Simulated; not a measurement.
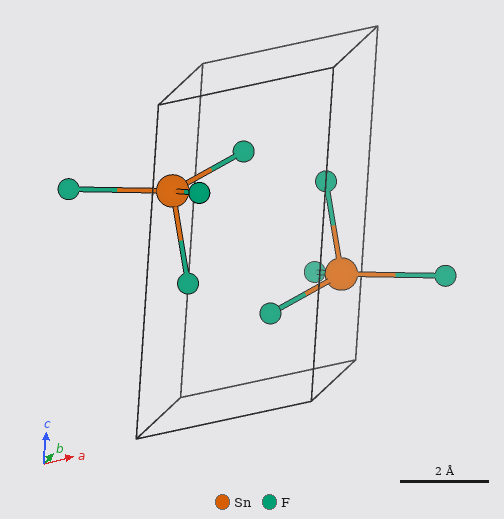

Crystal structure, ball-and-stick style, seen slightly off an axis. The cell (the run's own, in a reduced setting) is drawn as a box. Some neighbours outside the box are added.

```
CELL_PARAMETERS angstrom
-2.10817 3.65146 0.00000
-4.21634 0.00000 0.00000
-2.10817 1.21715 7.26123
ATOMIC_POSITIONS crystal
Sn 0.09311 0.09311 0.72067
Sn 0.90689 0.90689 0.27933
F 0.58773 0.58773 0.23680
F 0.41227 0.41227 0.76320
F 0.19349 0.19349 0.41953
F 0.80651 0.80651 0.58047
```

Computational set-up: unnamed code, DFT r2SCAN, scalar-relativistic, plane waves, PAW, plane-wave cutoff 500 eV, k-points about 0.29 Å⁻¹ apart, Gaussian smearing of 0.02 eV, no spin polarisation.

**Predict the Bader charges.**

Sn +1.63 e; F -0.81 e.

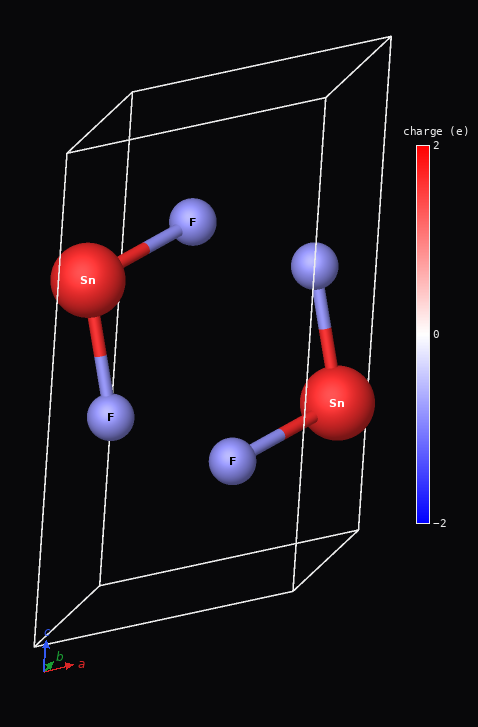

The atoms coloured by those charges.

It derives from a random cell made by a generator, so it need not be a real form of the compound. Earlier steps of the study may have refined or changed the cell and positions. It was run through an electronic-structure code as a DFT input.

The r2SCAN single point behind this (6 atoms in its input) needed 71 s on one thread of Intel Xeon 6975P-C (Granite Rapids), with a peak memory of 0.79 GiB. Command: `dft run input.yaml --threads 1 --pin off --max-ram 2560MiB --backend cpu --events-out ev --progress --plain --runs-dir out`. The host was shared, and the program was a development build.
